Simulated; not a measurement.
## Ti$_{3}$C: geometry relaxation (part 2 of 2)

Continued. System: Ti$_{3}$C (Pm-3n, 8 atoms in the cell). Method: DFT PBE, scalar-relativistic, plane waves, PAW, no spin polarisation; cutoff 420 eV, 8×8×8 k-mesh, Gaussian smearing of 0.1 eV. The structure was made by swapping elements on the sites of another compound; it need not be a known phase. It belongs to a series of runs on one base structure; here: A15 type (Pm-3n, No. 223).

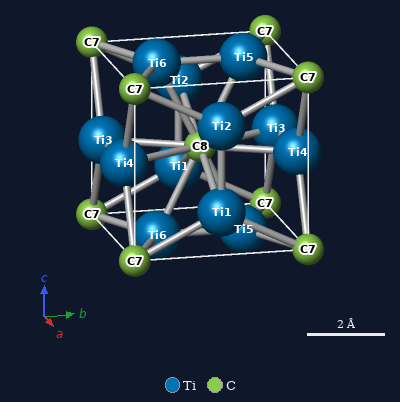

Fig. 1: The geometry at step 2 of the log (ball-and-stick view of the cell of the calculation, seen slightly off an axis; atoms are numbered from 1 in the order of the input).

**Output, continued**
```
  k-point 0: bands = ["-41.3509", "-41.2020", "-41.2020", "-40.8517", "-40.8517", "-40.8517", "-18.5527", "-18.5527", "-18.3380", "-17.7925", "-17.7925", "-17.7925", "-17.3104", "-17.3104", "-17.3104", "-17.2660", "-17.2660", "-17.2660", "-17.1566", "-17.1566", "-17.1566", "-16.3871", "-16.3871", "-16.3871", "4.1802", "5.2198", "11.4955", "11.4955", "11.4955", "11.8136", "11.8136", "11.8136", "13.1561", "13.1561", "13.4086", "13.4086", "13.4086", "13.4382", "14.5465", "15.2251", "15.2251", "15.2251", "15.5444", "15.7389", "15.7389", "18.1774", "18.1774", "18.1774"]
  k-point 1: bands = ["-41.3425", "-41.2064", "-41.1920", "-40.8670", "-40.8517", "-40.8517", "-18.5500", "-18.5136", "-18.3137", "-17.7904", "-17.7904", "-17.7677", "-17.3377", "-17.3377", "-17.3046", "-17.2840", "-17.2341", "-17.2341", "-17.1635", "-17.1635", "-17.1625", "-16.4734", "-16.3873", "-16.3873", "4.2464", "5.2054", "11.4901", "11.5164", "11.5164", "11.5167", "11.8484", "11.8484", "12.9323", "13.3728", "13.4364", "13.4364", "13.5946", "13.6171", "14.5845", "15.2119", "15.2119", "15.2192", "15.6722", "15.7453", "15.8707", "17.9288", "18.1250", "18.1250"]
  k-point 2: bands = ["-41.3206", "-41.2191", "-41.1613", "-40.9099", "-40.8517", "-40.8517", "-18.5420", "-18.4781", "-18.1625", "-17.7858", "-17.7858", "-17.7012", "-17.3668", "-17.3668", "-17.3357", "-17.2881", "-17.1962", "-17.1962", "-17.1794", "-17.1774", "-17.1774", "-16.7155", "-16.3878", "-16.3878", "4.4254", "5.1571", "11.0330", "11.2984", "11.5451", "11.5451", "11.9622", "11.9622", "12.9357", "13.5224", "13.5224", "13.7820", "13.7853", "13.9771", "14.6906", "15.1326", "15.1326", "15.1917", "15.5940", "15.7219", "16.5841", "17.2249", "18.0151", "18.0151"]
  k-point 34: bands = ["-41.0559", "-41.0559", "-41.0559", "-41.0559", "-41.0559", "-41.0559", "-17.7005", "-17.7005", "-17.5946", "-17.5946", "-17.5946", "-17.5946", "-17.5946", "-17.5946", "-17.2679", "-17.2679", "-17.2679", "-17.2679", "-17.2679", "-17.2679", "-17.2242", "-17.2242", "-17.2242", "-17.2242", "5.2639", "5.2639", "11.4995", "11.4995", "11.4995", "11.4995", "11.4995", "11.4995", "14.2113", "14.2113", "14.2113", "14.2113", "14.2113", "14.2113", "15.8693", "15.8693", "15.8693", "15.8693", "15.8693", "15.8693", "16.0305", "16.0305", "16.0305", "16.0305"]
--- Relaxed structure (2 steps of the walk, 2 accepted, 1 SCFs on fresh bases) ---
  F+E_penalty+E_count = -15496.77399774 eV   max|allowed force component| = 9.483e-17 eV/Å   (the final SCF, on the basis selected at the relaxed cell)
  cell:  # Å, volume = 102.9452 Å³
    - [4.686716198747991, 4.814824860968089e-35, 8.024708101613481e-35]
    - [1.1234591342258874e-34, 4.686716198747991, 0.0]
    - [8.024708101613481e-35, 0.0, 4.686716198747991]
  atoms:
    - { symbol: Ti, position: [6.094866018345593e-35, 0.49999999999999994, 0.24999999999999997] }
    - { symbol: Ti, position: [5.408120551489751e-35, 0.49999999999999994, 0.7499999999999999] }
    - { symbol: Ti, position: [0.24999999999999997, 7.350322574941429e-36, 0.49999999999999994] }
    - { symbol: Ti, position: [0.7499999999999999, -5.526154928605598e-36, 0.49999999999999994] }
    - { symbol: Ti, position: [0.49999999999999994, 0.7499999999999999, -4.72137508463391e-36] }
    - { symbol: Ti, position: [0.49999999999999994, 0.24999999999999997, -4.72137508463391e-36] }
    - { symbol: C, position: [-8.326788785627078e-35, 7.779538491726329e-36, 2.1460795839245043e-36] }
    - { symbol: C, position: [0.49999999999999994, 0.49999999999999994, 0.49999999999999994] }
```

**Trajectory as extended XYZ (Å, eV, eV/Å), 3 frames, from step=1 to step=3**
```
8
Lattice="4.6741 0.0000 0.0000 0.0000 4.6741 0.0000 0.0000 0.0000 4.6741" Properties=species:S:1:pos:R:3:forces:R:3 step=1 energy=-15496.77105 pressure_GPa=1.16
Ti    0.0000    2.3370    1.1685    0.0000   0.0000   0.0000
Ti    0.0000    2.3370    3.5055    0.0000   0.0000   0.0000
Ti    1.1685    0.0000    2.3370    0.0000   0.0000   0.0000
Ti    3.5055    0.0000    2.3370    0.0000   0.0000   0.0000
Ti    2.3370    3.5055    0.0000    0.0000   0.0000   0.0000
Ti    2.3370    1.1685    0.0000    0.0000   0.0000   0.0000
C     0.0000    0.0000    0.0000    0.0000   0.0000   0.0000
C     2.3370    2.3370    2.3370    0.0000   0.0000   0.0000
8
Lattice="4.6867 0.0000 0.0000 0.0000 4.6867 0.0000 0.0000 0.0000 4.6867" Properties=species:S:1:pos:R:3:forces:R:3 step=2 energy=-15496.77334 pressure_GPa=-0.02
Ti    0.0000    2.3434    1.1717    0.0000   0.0000   0.0000
Ti    0.0000    2.3434    3.5150    0.0000   0.0000   0.0000
Ti    1.1717    0.0000    2.3434    0.0000   0.0000   0.0000
Ti    3.5150    0.0000    2.3434    0.0000   0.0000   0.0000
Ti    2.3434    3.5150    0.0000    0.0000   0.0000   0.0000
Ti    2.3434    1.1717    0.0000    0.0000   0.0000   0.0000
C     0.0000    0.0000    0.0000    0.0000   0.0000   0.0000
C     2.3434    2.3434    2.3434    0.0000   0.0000   0.0000
8
Lattice="4.6867 0.0000 0.0000 0.0000 4.6867 0.0000 0.0000 0.0000 4.6867" Properties=species:S:1:pos:R:3:forces:R:3 step=3 energy=-15496.77400 pressure_GPa=-0.01
Ti    0.0000    2.3434    1.1717    0.0000   0.0000   0.0000
Ti    0.0000    2.3434    3.5150    0.0000   0.0000   0.0000
Ti    1.1717    0.0000    2.3434    0.0000   0.0000   0.0000
Ti    3.5150    0.0000    2.3434    0.0000   0.0000   0.0000
Ti    2.3434    3.5150    0.0000    0.0000   0.0000   0.0000
Ti    2.3434    1.1717    0.0000    0.0000   0.0000   0.0000
C     0.0000    0.0000    0.0000    0.0000   0.0000   0.0000
C     2.3434    2.3434    2.3434    0.0000   0.0000   0.0000
```

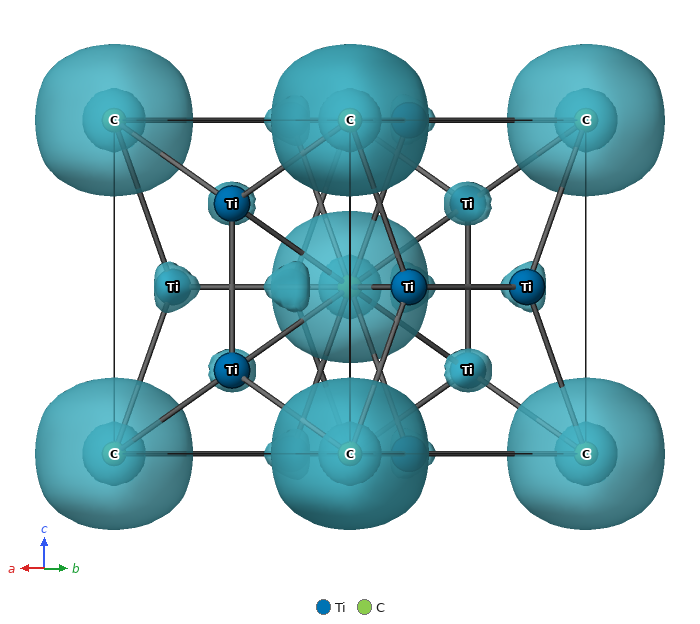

Fig. 2: Isosurface of the ELF at 0.6 (cyan), seen along [110]. Only the valence region is drawn (cores and ρ < 0.01 e/Å³ removed). Sticks mark near contacts. The outline is the cell set on symmetry axes. Values along some short contacts: Ti–Ti (2.34 Å): the ELF is about 0.20 at the midpoint; no localised pair between them. Ti–C (2.62 Å): the ELF is about 0.20 at the midpoint (no shared pair; the contact is polar). In a PAW calculation such maps are meaningful between the atoms, not at the nuclei.

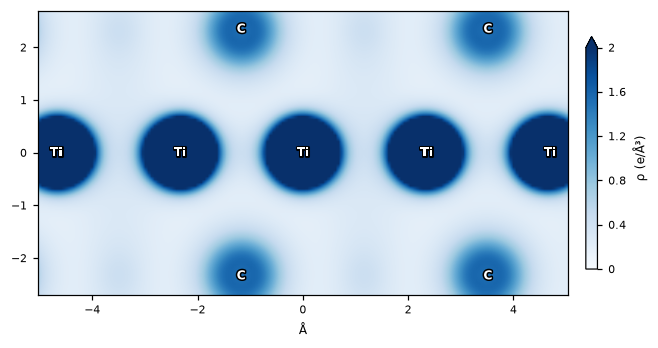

Fig. 3: Valence charge density (pseudo) on the (010) plane of the conventional cell. The section cuts through Ti and C sites. Ti–Ti (2.34 Å): ρ is about 0.44 e/Å³ halfway. Ti–C (2.62 Å): ρ is about 0.23 e/Å³ halfway. Away from the nuclei the density in this plane falls to 0.19 e/Å³ at its lowest.

The run was set up as follows.

**Input file**
```yaml
crystal:
  lattice:
    - [4.674050861, 0.0, 0.0]
    - [0.0, 4.674050861, 0.0]
    - [0.0, 0.0, 4.674050861]
  atoms:
    - { symbol: Ti, position: [0.0, 0.5, 0.25] }
    - { symbol: Ti, position: [0.0, 0.5, 0.75] }
    - { symbol: Ti, position: [0.25, 0.0, 0.5] }
    - { symbol: Ti, position: [0.75, 0.0, 0.5] }
    - { symbol: Ti, position: [0.5, 0.75, 0.0] }
    - { symbol: Ti, position: [0.5, 0.25, 0.0] }
    - { symbol: C, position: [0.0, 0.0, 0.0] }
    - { symbol: C, position: [0.5, 0.5, 0.5] }
basis:
  ecutwfc: 420
kpoints:
  mp_grid: { grid: [8, 8, 8] }
hamiltonian:
  xc: pbe
scf:
  occupations: { method: gaussian, width: 0.1 }
output:
  forces: true
  stress: true
  eigenvalues: true
  write_density: true
  write_potential: true
  elf: true
  volumetric_format: npy
relax:
  adjacent_minimum: "off"
  f_tol: 0.01
  max_steps: 80
  cell: { stress_tol: 0.05 }
```

Command:
```bash
dft run input.yaml --threads 1 --pin off --max-ram 2560MiB --backend cpu --events-out ev --progress --plain --runs-dir out
```

**Key numbers**

- outcome: converged
- space group (tolerance 0.01 Å): Pm-3n (223)
- electrons treated: 80
- free energy: −15496.7740 eV
- Fermi energy: 15.235 eV
- gap on the k-point mesh: none (metallic)
- pressure: −0.01 GPa
- final volume: 102.95 Å³
- largest force (length of the vector) at the end: under 0.001 eV/Å
- final cell: a = 4.687 Å, b = 4.687 Å, c = 4.687 Å, α = 90.00°, β = 90.00°, γ = 90.00°
- hardware: 1 thread of Intel Xeon @ 2.50GHz (Skylake/Cascade Lake), 256 GiB of memory available, shared host
- wall time: 48 s
- peak memory: 0.5 GiB
